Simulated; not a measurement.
```xyz
2
Lattice="3.8310 0.0000 0.0000 -1.9155 3.3177 0.0000 0.0000 0.0000 28.0000" Properties=species:S:1:pos:R:3 pbc="T T T"
Ge    0.0000    2.2118   14.2856
Ge    1.9155    1.1059   13.7144
```

A point of a scan over the structure, not its minimum; not relaxed (largest force 0.4 eV/Å); PAW files of the earlier set (soft_1).

These are results of DFT LDA, scalar-relativistic, plane waves, PAW, not measurements.

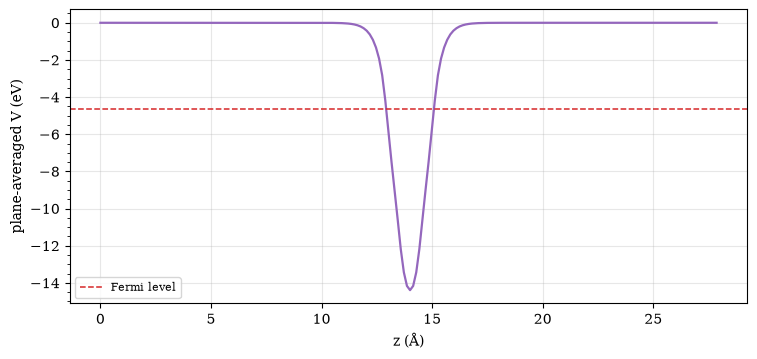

Ge (slab). Plane average of the electrostatic potential energy of an electron across the slab.

In a PAW calculation such maps are meaningful between the atoms, not at the nuclei.

Q: Read off the work function of this surface.

A: The potential is flat in the vacuum, 4.64 eV above the Fermi level; this is the work function, the same on both faces.

Q: How thick is the slab, and how wide the vacuum?

A: The outermost nuclei are 0.6 Å apart, in 2 atomic planes; the rest of the cell's height, 27.4 Å, is vacuum.

Time and hardware: the LDA single point behind this (2 atoms in its input) took 7.8 s of wall time on one thread of Arm Neoverse V2, with a peak memory of 0.46 GiB. The host was shared with other jobs. The program was a development build.
